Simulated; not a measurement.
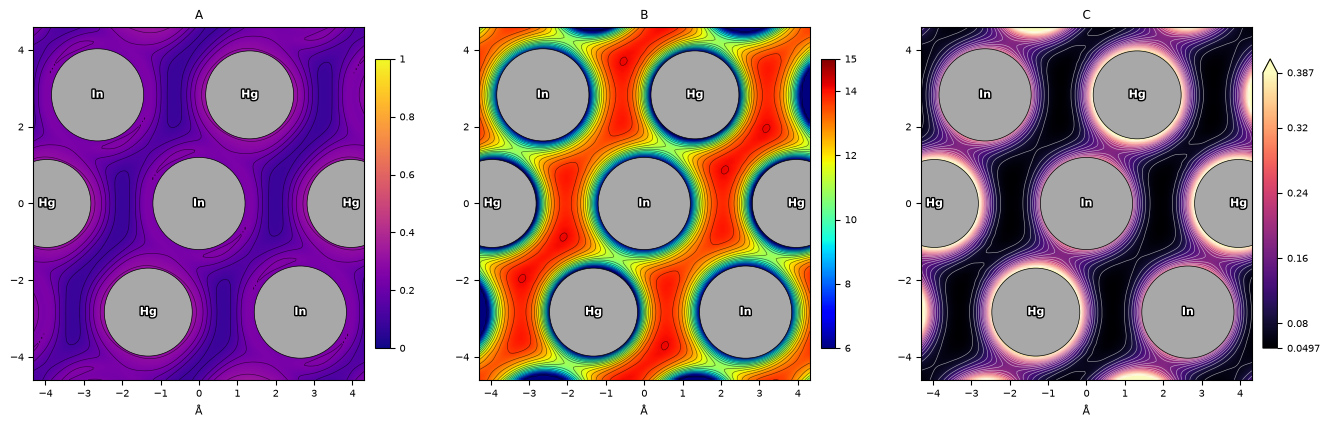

InHg: 3 fields on the (110) plane of the conventional cell, with unlabelled colour scales. Grey discs cover the atomic cores.

Space group R-3m; started from the cinnabar_154 prototype, which need not be the ambient phase; computed without spin polarisation.

Level of theory: DFT PBE, scalar-relativistic, plane waves, PAW.

```yaml
crystal:
  lattice:
    - [4.90274, 0.00000, 0.00000]
    - [-2.45137, 4.24590, 0.00000]
    - [0.00000, 0.00000, 7.92655]
  atoms:
    - { symbol: In, position: [0.00000, 0.00000, 0.00000] }
    - { symbol: In, position: [0.66667, 0.33333, 0.33333] }
    - { symbol: In, position: [0.33333, 0.66667, 0.66667] }
    - { symbol: Hg, position: [0.33333, 0.66667, 0.16667] }
    - { symbol: Hg, position: [0.00000, 0.00000, 0.50000] }
    - { symbol: Hg, position: [0.66667, 0.33333, 0.83333] }
```

Match the panels to the quantities (electron localisation function, electrostatic potential energy of an electron and valence pseudo-density).

Answer. Panel A: electron localisation function. Panel B: electrostatic potential energy of an electron (low next to the atoms, rising into the space between them). Panel C: valence pseudo-density. From the grid: In–Hg (3.12 Å): ρ at the midpoint is about 0.18 e/Å³; the ELF is about 0.25 at the midpoint: no localised pair shows between them.

The PBE cell relaxation behind this (2 atoms in its input) took 5.4 min of wall time on one thread of Intel Xeon at 2.7 GHz, with a peak memory of 0.82 GiB. Launch command: `dft run input.yaml --threads 1 --pin off --max-ram 2560MiB --backend cpu --events-out ev --progress --plain --runs-dir out`. The host was shared, so the time is rough. The program was a development build.
